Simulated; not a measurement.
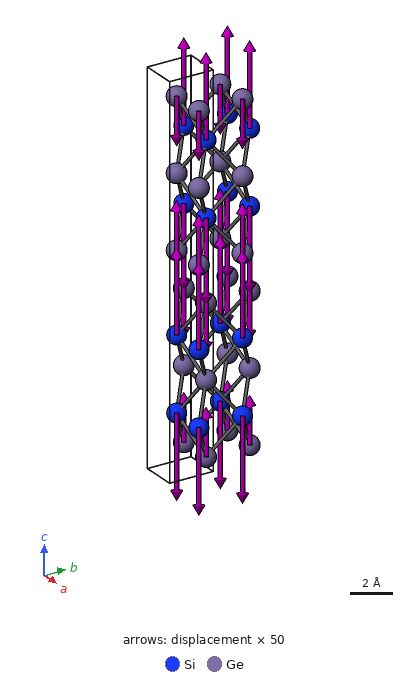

This is a relaxation of crystalline Si₂Ge₃ (a generated structure, set up in P6_3/mmc). The starting structure is drawn; purple arrows show the displacements (the part carried along by the change of the cell is left out), 50 times their true length.

The picture is a ball-and-stick view of the cell of the calculation, repeated 2 × 2 × 1 with one cell outlined, seen slightly off an axis.

Theory: DFT PBE, scalar-relativistic, plane waves, PAW. (plane-wave cutoff 420 eV; k-point mesh 12 × 12 × 2; occupations gaussian; smearing width 0.1 eV; no spin polarisation; cell and atoms relaxed; force threshold 0.01 eV/Å; at most 80 steps)

Question: What happened in the run?

Answer: Over 13 accepted moves (16 points after the start) the energy falls by 110 meV per atom. The largest force component goes from 0.18 to 0.00069 eV/Å. Pressure: 0.10 GPa at the start and 0.00 GPa at the end. The line search rejected the trial step at point 6 of the run, counted from 0. At 2 points the geometry stayed and the basis and grid were re-selected for the new cell (energy shift of 5.3 meV per atom at most each time). The largest moves relative to the cell, 0.088 Å, are those of Si atoms. Largest moves by element: Si 0.088 Å, Ge 0.050 Å. The drawn cell changes as follows: a = b 3.247 → 3.708 Å (+14.2 %), c 20.022 → 16.158 Å (−19.3 %); the volume changes by +5.3 %. Among the contacts that change: Ge–Si 2.666 → 2.553 Å, Ge–Si 2.702 → 2.708 Å. Bond angles that change, for instance: Ge–Si–Ge 91.4° → 70.8°, Ge–Si–Ge 75.0° → 93.1°, Si–Ge–Si 75.0° → 93.1°. The space group stays P6_3/mmc (No. 194).

The PBE cell relaxation behind this (10 atoms in its input) took 8.4 min on one thread of Intel Xeon at 2.7 GHz, with a peak memory of 0.67 GiB. Launch command: `dft run input.yaml --threads 1 --pin off --max-ram 2560MiB --backend cpu --events-out ev --progress --plain --runs-dir out`. The host was shared with other jobs. The program was a development build.
